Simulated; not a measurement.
System: Ru, space group Fm-3m (No. 225) (one of a set of cubic test structures, which need not be the stable phase).

One of the inputs:
```
crystal:
  lattice:
    - [0.0, 1.892214379863, 1.892214379863]
    - [1.892214379863, 0.0, 1.892214379863]
    - [1.892214379863, 1.892214379863, 0.0]
  atoms:
    - { symbol: Ru, position: [0.0, 0.0, 0.0] }
kpoints:
  mp_grid: { grid: [6, 6, 6] }
hamiltonian:
  xc: hse06
  pseudopotentials: { kind: paw, source: dft }
scf:
  occupations: { method: fermi_dirac, width: 0.1 }
  convergence: { dr2_threshold: "1e-10 eV" }
  exx: { energy_threshold: "1e-8 eV", singularity: regularized }
output:
  forces: true
  stress: true
  eigenvalues: true
```

Run as:
```bash
dft run input.yaml --threads 2
```

How it was computed, with a development build: equation of state of a cubic crystal from periodic Kohn-Sham density functional theory without spin, third-order Birch-Murnaghan fit to the free energies; pressure corrected for the finite basis. Level: HSE06.

```csv
setting,value
structure type,fcc
atoms in cell,1
space group number,225
lattice centring,face-centred primitive
k mesh,6×6×6
occupation method,Fermi–Dirac
occupation width,0.1 eV
wave cutoff,660 eV
datasets,hand-made PAW
density tolerance,1e-10 eV
bands,12
density cutoff ratio,6
search for lower states,default
exchange singularity,regularized
```

What does the calculation give for the energy above the lowest point against volume? The volume takes the values 12.72, 13.14, 13.55, 13.96, 14.38 Å³/atom.

A third-order Birch–Murnaghan fit gives V0 = 13.35 Å³/atom, B0 = 352 GPa and B′ = 4.8. The energy above the lowest point is 32.5 meV/atom at volume 12.72 Å³/atom and 72.5 meV/atom at 14.38 Å³/atom; the lowest computed point is at volume 13.55 Å³/atom (0.0 meV/atom), and no other minimum shows.

```tsv
volume (Å³/atom)	energy above the lowest point (meV/atom)
12.72	32.5
13.14	0.7
13.55	0.0
13.96	25.4
14.38	72.5
```

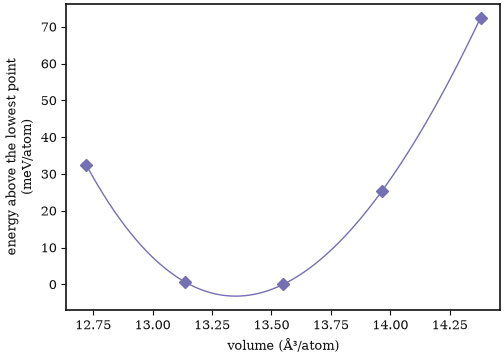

Caveats: coarse k-mesh, values are not converged in k; cubic model structure, not the ambient form.
